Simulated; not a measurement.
**Single-point calculation of TaN (part 4 of 4)**

TaN (2 atoms in the cell); DFT r2SCAN+U+J, scalar-relativistic, plane waves, PAW, U = 4 eV, J = 0.9 eV on Ta atom 1 d, spin-polarised; cutoff 500 eV, 7×7×7 k-mesh, Gaussian smearing of 0.05 eV, collinear spins. The structure was built on a prototype by a generator; it need not be a known phase. It belongs to a series of runs on one base structure; here: from atoms, default search.

Geometry of the input (Å; fractional positions):
```
0.0000  2.4911  2.4911
2.4911  0.0000  2.4911
2.4911  2.4911  0.0000
Ta 0.0000  0.0000  0.0000
N  0.2500  0.2500  0.2500
```

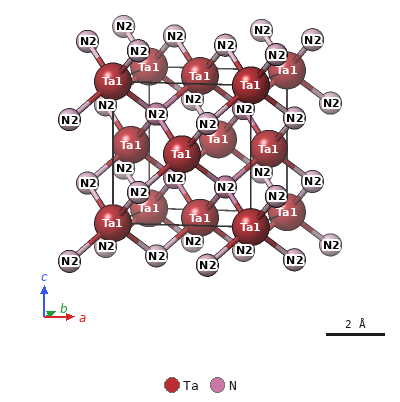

**Figure 1.** The structure (ball-and-stick view of the cell 4 times as large as that of the calculation, set on its symmetry axes, seen slightly off an axis; neighbours outside the cell are drawn fainter; atoms are numbered from 1 in the order of the input).

The program's output, continued:
```
SCF iter   1: F=-10326.966859 eV  HF=-10326.966859 eV  |F-HF|=9.09e-12  |Δ(HF+E_count)|=         —  Δρ=2.18e-7 (↑2.18e-7 ↓1.56e-7)  dr2=1.21e-11  dr2_τ=2.03e-12  dr2_m=4.25e-12  M=0.849 μB ∫|m|=0.935 μB  ethr=1.00e-12  ⟨swp⟩=1.0  Hψ=7234  notcnv=0
SCF iter   2: F=-10326.950436 eV  HF=-10326.953114 eV  |F-HF|=2.68e-3  |Δ(HF+E_count)|=   1.37e-2  Δρ=4.59e-3 (↑4.59e-3 ↓3.21e-3)  dr2=1.27e-2  dr2_τ=5.29e-4  dr2_m=1.48e-3  M=0.668 μB ∫|m|=0.826 μB  ethr=5.56e-6  ⟨swp⟩=1.0  Hψ=6505  notcnv=0
SCF iter   3: F=-10326.966797 eV  HF=-10326.966718 eV  |F-HF|=7.88e-5  |Δ(HF+E_count)|=   1.36e-2  Δρ=3.69e-4 (↑3.69e-4 ↓2.28e-4)  dr2=1.48e-5  dr2_τ=2.48e-6  dr2_m=1.61e-5  M=0.848 μB ∫|m|=0.937 μB  ethr=5.56e-6  ⟨swp⟩=1.0  Hψ=3231  notcnv=0
an SCF towards the filling of the open d shells in which the orbitals that avoid the neighbouring atoms hold both spins ahead of the others, with 16 of the crystal's symmetry operations given up (40 k-points in place of 20), reached no lower state that the run goes on to. This is no proof of a minimum
SCF converged after 2 iterations
Magnetization: 0.8490 μB (9.4245 up, 8.5755 down)
Absolute magnetization: 0.9368 μB (∫|ρ↑−ρ↓|, with the PAW one-centre terms)
Spin contamination: 0.0757 ħ² per cell (⟨S²⟩ above its minimum at these occupations)
Per-site moments (μB) at R_I (Å): [(0.4350963983328621, 0.8899249380859772), (-0.010909246216486947, 0.8899249380859772)]
Free energy (F): -10326.966859 eV
Harris-Foulkes:  -10326.966859 eV  (|F-HF|=1.64e-11)
Internal energy: -10326.965332 eV  (E = F + TS)
E sigma→0 (E₀):  -10326.966095 eV
Entropy (-TS):   -0.001528 eV (-0.764 meV/atom)
Fermi energy:    13.789092 eV
--- Per-component energies (eV) ---
  E_band       = -184.464406
  E_kinetic    = 492.934180
  E_local      = -953.198029  (includes V_loc(G=0)·N_el)
  E_nonlocal   = 58.374473
  E_hartree    = 321.869501
  E_xc         = -262.002566
  E_vxc        = -303.622593  (∫ρ·V_xc dr)
  E_hubbard    = 2.751193  (on-site DFT+U / exact-exchange correction)
  E_vhub       = 0.082132  (the Hubbard potential's part of the band-sum identity)
  E_paw        = -8550.907069  (= ΣΔE_a)
  E_vpaw       = -138.745976  (= ΣTr[D̂ρ^β])
  E_aug_tail   = 0.000106  (compensation charges beyond the density's cutoff)
  E_vtau       = 15.972290  (kinetic-family band-sum trace: ∫τ·v_τ [+ j·A + Jᵃ·Aᵃ] dr)
  E_ewald      = -1436.001276
  E_core_change = -0.785845  (= ΣΔE_core)
  E_smearing   = -0.001528  (= −TS)
  E_closure    = 0.000000  (closes the sum)
  Σ components = -10326.966859   (vs F -10326.966859, Δ=0.00e0)
--- DFT+U+J on-site energies (Liechtenstein; fll double counting; per corrected site; eV) ---
  site 0 (l=d): U=4.0000  J=0.9000  Tr N=3.4969  E_int=18.863758  E_dc=16.112565  E_U=2.751193
--- Forces (eV/Å), atoms counted from 1 ---
  atom   1  Ta     0.00000000     0.00000000     0.00000000
  atom   2  N      0.00000000     0.00000000    -0.00000000
  max |Σ_I F_I| component: 5.55e-17 eV/Å
--- Stress (GPa, compression-positive) ---
      -17.987394      -0.000000       0.000000
       -0.000000     -18.543354      -0.000000
        0.000000      -0.000000     -18.543354
  P = ⅓ Tr σ = -18.3580 GPa (-183.580 kbar)
--- Band table (eV; the first three rows and the last of 80) ---
  k-point 0 ↑: bands = ["-57.5221", "-23.4164", "-23.3041", "-23.3041", "-3.4921", "7.6211", "7.6211", "8.2974", "12.0967", "12.5678", "15.0892", "19.0843", "19.0843", "19.9884"]
  k-point 1 ↑: bands = ["-57.5199", "-23.4409", "-23.3347", "-23.3111", "-3.2990", "7.3623", "7.7275", "8.2868", "12.0225", "13.5760", "14.9202", "18.7039", "19.1447", "19.9927"]
  k-point 2 ↑: bands = ["-57.5135", "-23.5210", "-23.3767", "-23.3268", "-2.8744", "7.0868", "7.8684", "8.4555", "12.2197", "14.8430", "15.1539", "17.8483", "18.6718", "19.5668"]
  k-point 39 ↓: bands = ["-57.1381", "-23.3048", "-22.7578", "-22.6908", "-2.2606", "7.9501", "8.5007", "9.4549", "12.0288", "15.8597", "16.4256", "17.6964", "19.6173", "22.7782"]
Occupation matrices written to [file]
--- Löwdin populations: 2 sites ---
  site symbol       q [e]    m [muB]
     0     Ta     12.0092     0.8942
     1      N      5.8575    -0.0418
  spilling = 0.007408 (of n_electrons = 18.000000)
--- Occupation matrices: 1 shell (run DFT+U table (all-electron-ortho-atomic); ε = 1.59e-3) ---
  Ta0 d_5D: site group Td (-43m)
  Ta0 d_5D up     Tr n = 2.1868  λ = 0.156 0.312 0.415 0.415 0.888  [x2-y2 0.75 (E 1.00) E(1.00) | yz 1.00 (T2 1.00) T2(1.00) | 2× xz 0.50 (T2 1.00) T2(1.00) | z2 0.75 (E 1.00) E(1.00)]
  Ta0 d_5D dn     Tr n = 1.3101  λ = 0.090 0.153 0.344 0.362 0.362  [z2 0.75 (E 1.00) E(1.00) | x2-y2 0.75 (E 1.00) E(1.00) | yz 1.00 (T2 1.00) T2(1.00) | 2× xz 0.50 (T2 1.00) T2(1.00)]
  Tr n, λ and their labels are of the run-group-symmetrised matrices; stabiliser: 8 of 48 elements of G0×{1,Θ} (closed), max defect 1.2e-15 at τ = 3.4e-4
```

Summary:

```csv
quantity,value
outcome,converged
space group (tolerance 0.01 Å),F-43m (216)
electrons treated,18
free energy,−10326.9669 eV
Fermi energy,13.789 eV
gap on the k-point mesh,none (metallic)
net moment of the cell,0.85 μB
integrated absolute moment,0.94 μB
pressure,−18.36 GPa
largest force (length of the vector),under 0.001 eV/Å
hardware,"2 threads of Arm Neoverse N1, 16 GiB of memory available, shared host"
wall time,2.6 min (CPU time 5.2 min)
peak memory,0.54 GiB
```

Remarks:

Warnings of the run: no lower state was ruled out. Spin–orbit coupling is left out, which matters for Ta. The cell is under a tension of 18.4 GPa at this level, so it is not at its volume of zero pressure.
